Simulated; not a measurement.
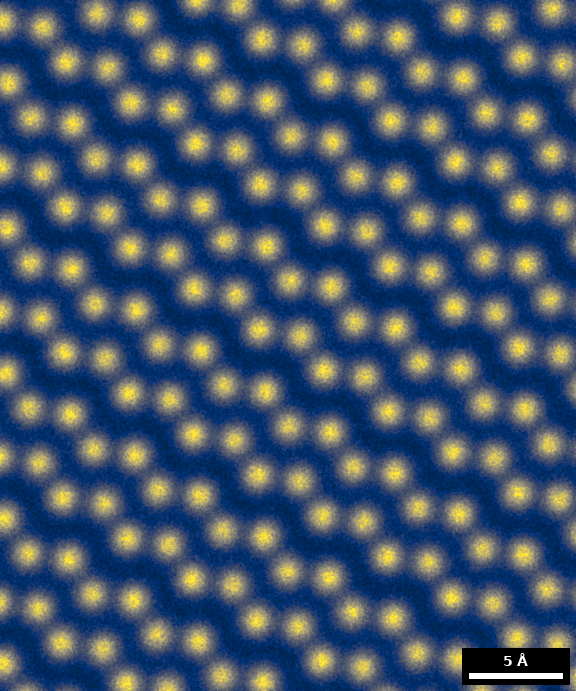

HAADF-like image of InSb (Cmcm, No. 63). The image is simulated as a sum over atoms of Z^1.8, blurred by a 1.30 Å probe (no channelling). The probe carries 25 % of its weight in a tail 2.5 times as wide. Shot noise was added. Atomic positions: the end point of a relaxation with DFT PBE, scalar-relativistic, plane waves, PAW; the starting structure was generated, so it need not be a known form of this composition.

```xyz
8
Lattice="4.2922 0.0000 0.0000 0.0000 13.3093 0.0000 0.0000 0.0000 4.1210" Properties=species:S:1:pos:R:3 pbc="T T T"
In    0.0000    2.2301    3.0907
In    2.1461    4.4246    1.0302
Sb    0.0000    5.3427    3.0907
Sb    2.1461    1.3119    1.0302
In    2.1461    8.8847    3.0907
In    0.0000   11.0792    1.0302
Sb    2.1461   11.9973    3.0907
Sb    0.0000    7.9666    1.0302
```

Along which zone axis is the crystal seen: [010], [100], [102] or [001]? (Directions equivalent by symmetry count as one.)

[100]. The projected cells are 2.06 × 2.15 Å, 90° for [010]; 4.12 × 6.65 Å, 90° for [100]; 1.90 × 6.65 Å, 90° for [102]; 4.29 × 6.99 Å, 108° for [001], and the image repeats as the [100] one does.

Time and hardware: the PBE cell relaxation behind this (4 atoms in its input) took 11 min (wall time) on one thread (processor not recorded). The program was a development build.
